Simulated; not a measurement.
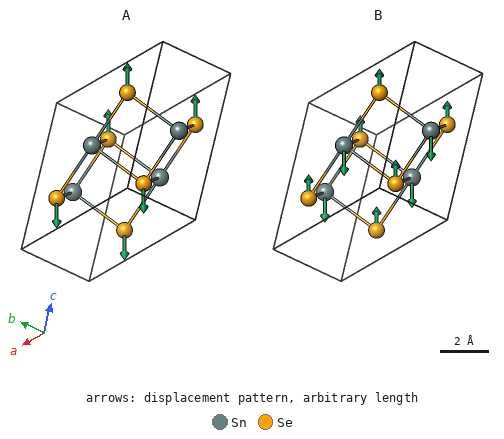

Modes of crystalline SnSe₂ (a generated structure), space group C2/m (No. 12), at the zone centre. The green arrows are the displacements of the atoms (eigenvector over the root of the mass), of arbitrary overall length and sign. Style: ball-and-stick. Shown: the conventional cell (2 times the calculation's cell), from a free direction. Lengths and directions refer to the drawn axes.

Method: DFT PBE+D3(BJ), scalar-relativistic, plane waves, PAW.

Frequencies are those without the non-analytic (LO–TO) term.

Give the symmetry species and the selection rules of each.

A is A_g, Raman-active by symmetry (184 cm⁻¹). B is B_u, infrared-active by symmetry (244 cm⁻¹). The crystal has a centre of inversion, so no mode is both.

The PBE+D3(BJ) phonon run behind this needed 31 min of wall time on one thread of Arm Neoverse V2, with a peak memory of 1.8 GiB. The host was shared, and the program was a development build.
